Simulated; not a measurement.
Te (space group P6_3/mmc, No. 194). Coordinates: the end point of a relaxation with DFT, r2SCAN, plane waves (500 eV) with PAW, scalar-relativistic; the starting structure was generated, so it need not be a known form of this composition.

Space group P6_3/mmc (No. 194). a = 4.207 Å, b = 4.207 Å, c = 8.344 Å, α = 90.00°, β = 90.00°, γ = 120.00°
```csv
atom,site,symmetry,x,y,z
Te,2a,-3m.,0.0000,0.0000,0.0000
Te,2c,-6m2,0.3333,0.6667,0.2500
```

Bonds are taken as Te–Te below 3.6 Å. The graph is simplified in the usual way: terminal and isolated atoms are pruned, two-connected atoms become edges.

Derive the underlying net.

The result is a binodal (6,6)-connected, three-periodic net: Te(2c) is a 6-connected node; Te(2a) is a 6-connected node, in the ratio 1:1. It is the nia net, known from NiAs. It is a single net, without interpenetration.

```
  node  links  point symbol               coordination sequence
Te(2c)      6         4⁹·6⁶  6 18 42 74 114 162 222 290 366 450
Te(2a)      6        4¹²·6³  6 20 42 74 114 164 222 290 366 452
```

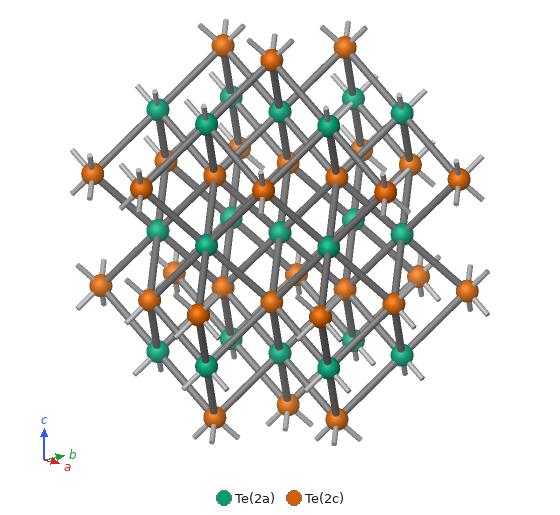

Nodes are coloured by topological kind. Edges to nodes outside the piece are drawn as stubs.

Run time: the r2SCAN relaxation behind this (4 atoms in its input) took 4.3 min (wall time) on one thread of Intel Xeon Platinum 8259CL (Skylake/Cascade Lake). Launch command: `dft run input.yaml --threads 1 --pin off --max-ram 3584MiB --backend cpu --events-out ev --progress --plain --runs-dir out`. The host was shared, and the program was a development build.
